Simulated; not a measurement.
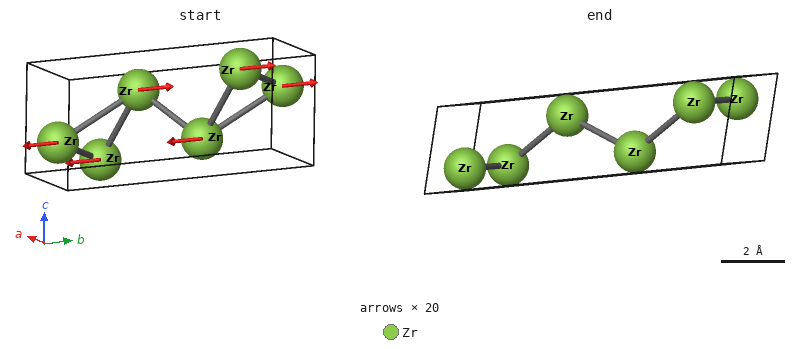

The structure of solid Zr (built on the Ga_15 type) (coarse preliminary run) before (left) and after (right) a relaxation, at one scale. The red arrows give the displacements (the part carried along by the change of the cell is left out), 20 times their true length.

The picture is a ball-and-stick view of the conventional cell (2 times the calculation's cell), seen from a free direction. Lengths and directions refer to the drawn axes.

Case: Ga type (C2/c, No. 15).

Computed with an electronic-structure code, DFT PBE, scalar-relativistic, plane waves, PAW.

The input:
```yaml
crystal:
  lattice:
    - [1.5105802049, -4.3979401265, 0.0]
    - [1.5105802049, 4.3979401265, 0.0]
    - [-0.1282846313, 0.0, 3.6371123222]
  atoms:
    - { symbol: Zr, position: [0.869, 0.131, 0.25] }
    - { symbol: Zr, position: [0.131, 0.869, 0.75] }
basis:
  ecutwfc: 420
kpoints:
  mp_grid: { grid: [6, 6, 6] }
hamiltonian:
  xc: pbe
scf:
  occupations: { method: gaussian, width: 0.1 }
  lower_state_search: "off"
output:
  forces: true
  stress: true
  eigenvalues: true
relax:
  adjacent_minimum: "off"
  f_tol: 0.04
  max_steps: 70
  cell: { stress_tol: 0.4 }
```

> Describe what moved and what it gained.

The largest moves relative to the cell, 0.064 Å, are those of Zr1 and Zr2. Zr2 goes along +b. The drawn cell changes as follows: a 3.021 → 3.154 Å (+4.4 %), b 8.796 → 10.613 Å (+20.7 %), c 3.639 → 3.167 Å (−13.0 %), β 92.0° → 119.8°; the volume changes by −4.8 %. Near-neighbour distances that change, for instance: Zr1–Zr1 4.647 → 3.169 Å, Zr1–Zr2 3.189 → 3.810 Å, Zr1–Zr1 (another image) 3.639 → 3.167 Å, Zr1–Zr2 (another image) 2.936 → 3.090 Å. Among the angles between lasting bonds that change: Zr2–Zr1–Zr2 96.0° → 61.7°, Zr2–Zr1–Zr2 100.1° → 127.2°, Zr2–Zr1–Zr2 76.6° → 61.7°. The space group (tolerance 0.01 Å) goes from C2/c (No. 15) to Fddd (No. 70). Over 12 accepted moves (15 points after the start) the energy falls by 0.717 eV per cell of the calculation. The largest force component goes from 0.9 to 0.0011 eV/Å. The pressure goes from −0.19 to −0.07 GPa. The line search rejected the trial step at point 10 of the run, counted from 0. The SCF was repeated twice at an unchanged geometry on a basis and grid sized afresh for the cell, which shifted the energy by 8.2 meV per cell of the calculation at most.

Timing: the PBE cell relaxation behind this (2 atoms in its input) took 53 s of wall time on one thread (processor not recorded). The program was a development build.
